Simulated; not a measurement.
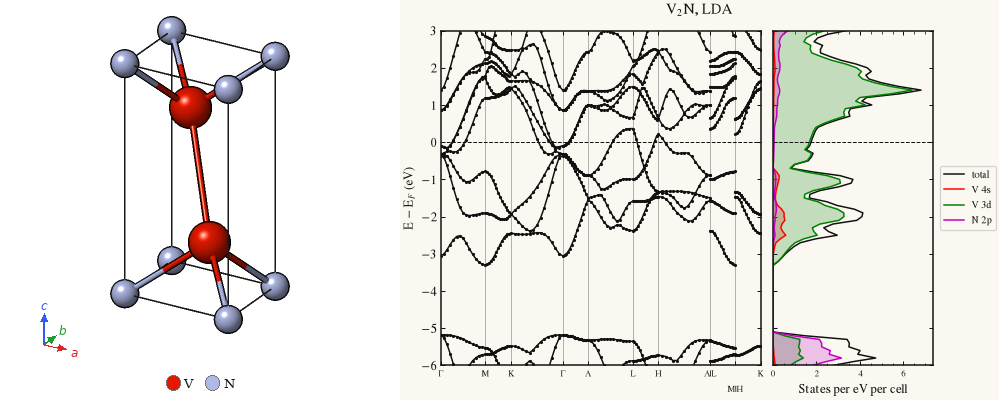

What does this figure show?

Band structure and density of states of V₂N, space group P-3m1, 3 atoms in the cell, beside the structure. DFT LDA, scalar-relativistic, plane waves, PAW, no spin polarisation, 18×18×10 k mesh, Gaussian smearing of 0.1 eV. Energies are counted from the Fermi level. The partial curves are projected on Löwdin-orthogonalised atomic shells.

A metal: 3 bands cross the Fermi level along this path. Bands cross the Fermi level on Γ–M, K–Γ, Γ–A, A–L, L–H and H–A, and not on M–K, L–M and H–K. At L the nearest levels lie 0.99 eV below and 0.37 eV above the Fermi level. The density of states at the Fermi level is about 1.7 per eV and cell (mean within 0.25 eV), or 0.58 per atom.

The run has no spin polarisation, so a magnetic state may lie lower. The structure is an invented one, so it need not be a known or stable phase. The atoms aren't at rest in this cell (largest force 0.5 eV/Å), so the relaxed material can differ. The cell is at −15 GPa in this functional.

Run time: the LDA single point behind this (3 atoms in its input) took 82 s (wall time) on one thread of Intel Xeon Platinum 8259CL (Skylake/Cascade Lake), with a peak memory of 0.57 GiB. The host was shared with other jobs. The program was a development build.
